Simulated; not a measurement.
Input of the run:

```
crystal:
  lattice:
    - [4.164601262, 0.0, 0.0]
    - [-2.082300631, 3.6066504895, 0.0]
    - [0.0, 0.0, 6.7660105241]
  atoms:
    - { symbol: Cd, position: [0.3333333333, 0.6666666667, -0.0009631138] }
    - { symbol: Cd, position: [0.6666666667, 0.3333333333, 0.4990368862] }
    - { symbol: S, position: [0.3333333333, 0.6666666667, 0.3759631138] }
    - { symbol: S, position: [0.6666666667, 0.3333333333, 0.8759631138] }
kpoints:
  mp_grid: { grid: [12, 12, 4] }
  band_path:
    path:
      - [0.0, 0.0, 0.0]
      - [0.5, 0.0, 0.0]
      - [0.3333333333, 0.3333333333, 0.0]
      - [0.0, 0.0, 0.5]
      - [0.5, 0.0, 0.5]
      - [0.3333333333, 0.3333333333, 0.5]
    npoints: 1
hamiltonian:
  xc: pbe
scf:
  occupations: { method: fermi_dirac, width: 0.02 }
  n_extra_bands: 5
output:
  forces: true
  stress: true
  eigenvalues: true
  write_density: true
  write_potential: true
  elf: true
  volumetric_format: npy
```

Command:
```bash
dft run input.yaml --threads 2 --pin off --max-ram 2211MiB --backend cpu --events-out ev --progress --plain --runs-dir out
```

Predict the main features of the density of states.

There is a gap; over the k points computed it is 1.17 eV (direct among those points). The upper group of valence states starts about 4.2 eV under the valence-band top, with a gap beneath it; it holds about 12 electrons a cell. Within the window shown, the tallest peak of the filled states lies 7.3 eV under the valence-band top, at about 31 states per eV and cell.

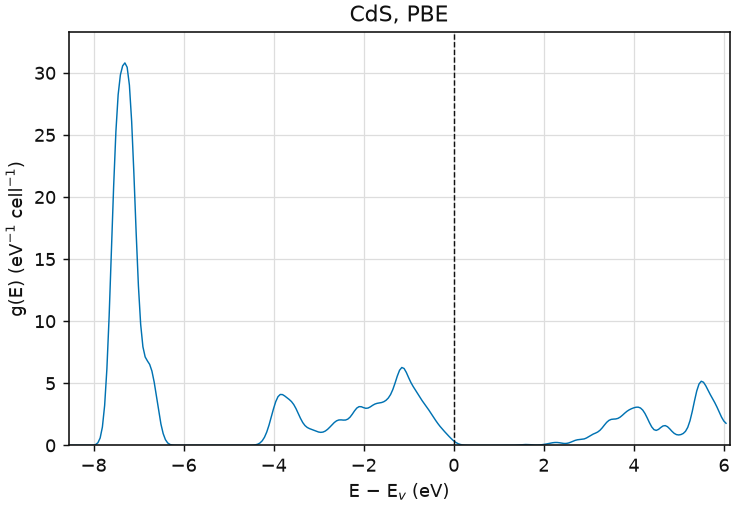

Density of states. Energies are counted from the top of the valence band. The curve is built from the levels of the k mesh with Gaussians 0.3 eV wide, which also blur the band edges.

The PBE single point behind this (4 atoms in its input) took 8.1 s of wall time on 2 threads of Arm Neoverse V2. The host was shared with other jobs. The program was a development build.
